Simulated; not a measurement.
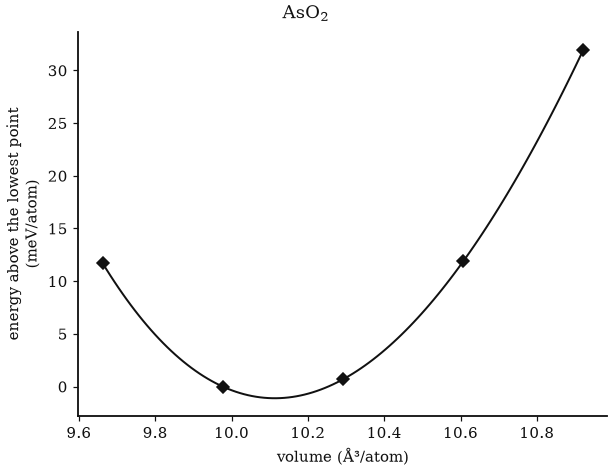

Plotted: energy above the lowest point against volume for AsO₂, space group Fm-3m (No. 225) (one of a set of cubic test structures, which need not be the stable phase).

Method: equation of state of a cubic crystal from periodic Kohn-Sham density functional theory without spin, third-order Birch-Murnaghan fit to the free energies; pressure of the converged LAPW basis (development build). Level: r2SCAN.

structure type fluorite; atoms in cell 3; space group number 225; lattice centring face-centred primitive; k mesh 12×12×12; occupation method Fermi–Dirac; occupation width 0.1 eV; datasets all-electron LAPW; density tolerance 1e−09 eV; bands 24; dirac inner shells no; nucleus point; search for lower states default.

From this curve and the settings, what does the calculation give for the pressure at the same points?

The pressure falls from 9.5 GPa at volume 9.66 Å³/atom to −12.2 GPa at 10.92 Å³/atom, and changes sign near 10.12 Å³/atom.

```json
{"volume (Å³/atom)": "9.66", "pressure (GPa)": "9.5"}
{"volume (Å³/atom)": "9.98", "pressure (GPa)": "2.6"}
{"volume (Å³/atom)": "10.29", "pressure (GPa)": "-3.2"}
{"volume (Å³/atom)": "10.61", "pressure (GPa)": "-8.1"}
{"volume (Å³/atom)": "10.92", "pressure (GPa)": "-12.2"}
```

Keep in mind: cubic model structure, not the ambient form.
